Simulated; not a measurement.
# Ir: what the fields show

```cif
data_structure
_symmetry_space_group_name_H-M 'P 1'
_symmetry_Int_Tables_number 1
_cell_length_a 3.2124
_cell_length_b 3.2124
_cell_length_c 3.2124
_cell_angle_alpha 90.000
_cell_angle_beta 90.000
_cell_angle_gamma 90.000
_cell_volume 33.15
loop_
_atom_site_label
_atom_site_type_symbol
_atom_site_fract_x
_atom_site_fract_y
_atom_site_fract_z
_atom_site_occupancy
Ir1 Ir 0.00000 0.00000 0.00000 1
Ir2 Ir 0.50000 0.50000 0.50000 1
```

Space group Im-3m; set up as Ir, bcc; a generated structure, not necessarily the stable one; changed on purpose from its base cell (volume × 1.12); computed pressure about −27 GPa in this cell; spin-polarised.

Method: DFT, r2SCAN, plane waves (500 eV) with PAW, scalar-relativistic.

Core electrons are frozen (PAW), and the valence fields are smoothed inside the atomic spheres.

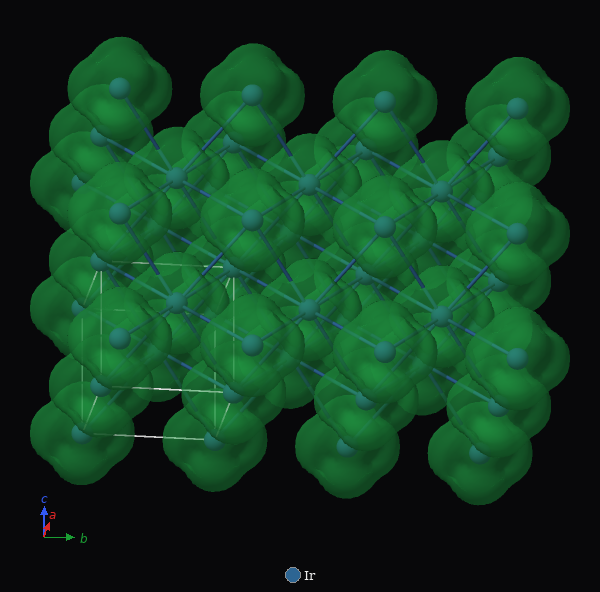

Figure 1. Isosurfaces of the spin density (up minus down) at +0.03 (green) and −0.03 e/Å³ (red), seen at an oblique angle. Sticks mark near contacts.

Question: Where is the spin, and how is it ordered?

Answer: The largest spin moments sit on Ir: +0.9 μB (×2) in one cell of 2 atoms: parallel main moments, as the calculation's own cell holds one site of this kind. The cell of the calculation (1 atoms) carries 0.9 μB of net spin moment. Only one sign reaches the isovalue.

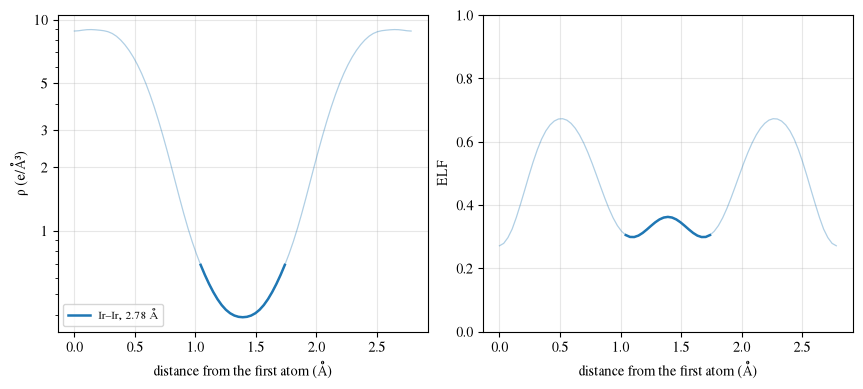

Figure 2. Valence charge density (pseudo) and electron localisation function along straight lines between neighbouring atoms. Thin, pale parts lie inside the atomic spheres.

Question: What can be read from the curves?

Answer: Ir–Ir (2.78 Å): ρ at the midpoint is about 0.39 e/Å³; the ELF is about 0.35 at the midpoint: no localised pair shows between them.

Question: Metal or insulator at this level of theory?

Answer: It is gapless in this calculation (a metal or semimetal).

A run of the r2SCAN equation of state behind this took 12 s of wall time on 2 threads of Intel Xeon Platinum 8259CL (Skylake/Cascade Lake), with a peak memory of 0.43 GiB. Launch command: `dft run input.yaml --threads 2 --pin off --max-ram 6144MiB --backend cpu --events-out ev --progress --plain --runs-dir out`. The host was shared, so the time is rough. The program was a development build.
